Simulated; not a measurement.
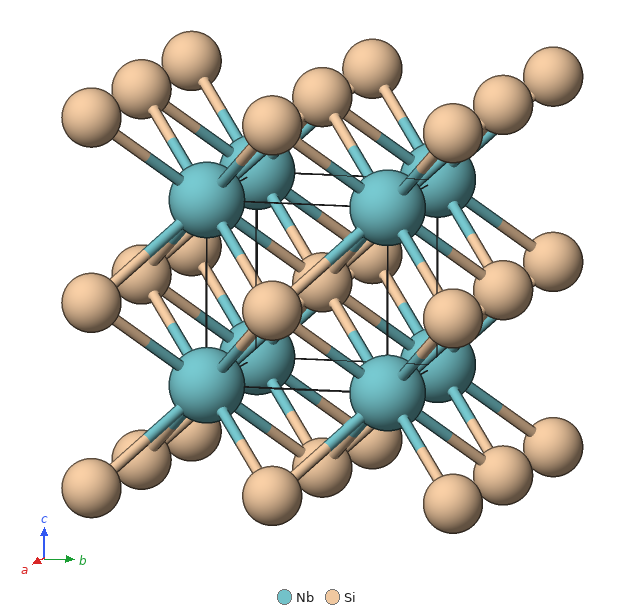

The image is a ball-and-stick drawing of a crystal, viewed slightly off an axis. One conventional unit cell is outlined, and atoms on its boundary appear in each equivalent place. Atoms just outside the outline that bond to atoms inside are added. Cell: a = 3.16 Å, b = 3.16 Å, c = 3.16 Å, α = 90.00°, β = 90.00°, γ = 90.00°.

Starting structure: a random cell made by a generator, so it need not be a real form of the compound. Earlier steps of the study may have refined or changed the cell and positions. The program was used for an electronic-structure calculation on it.

**Give a description of the structure.**

The structure is one of NbSi. Space group Pm-3m (No. 221), lattice primitive cubic. Among the common structure types it is caesium chloride (CsCl, B2) type. The cell has 2 atoms, namely 1 Nb, 1 Si. Each Nb has eight Si in a cubic arrangement at about 2.7 Å. Si is coordinated by eight Nb in a cubic arrangement at about 2.7 Å. Some metal-metal contacts may not be counted. The bonds build a three-dimensional framework.

The numbers come from an electronic-structure code, DFT PBE, scalar-relativistic, plane waves, PAW, using wavefunction cutoff 420 eV, k-grid 18×18×18, Gaussian smearing of 0.1 eV, no spin polarisation.

**Is the electronic structure metallic or gapped?**

No gap: in this calculation bands cross the Fermi level.

**Predict the Bader charges.**

Nb +0.68 e; Si -0.68 e.

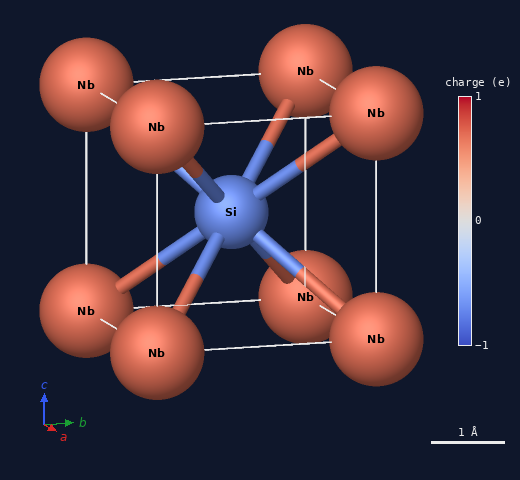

The atoms coloured by those charges. The run's cell of 2 atoms is drawn.

**Does the calculation find this structure at rest?**

Yes. All forces vanish to within 0.01 eV/Å. The pressure is 0.0 GPa, close to zero.

The PBE single point behind this (2 atoms in its input) needed 22 s of wall time on one thread of Arm Neoverse V1, with a peak memory of 0.37 GiB. Launch command: `dft run input.yaml --threads 1 --pin off --max-ram 2048MiB --backend cpu --events-out ev --progress --plain --runs-dir out`. The host was shared with other jobs. The program was a development build.
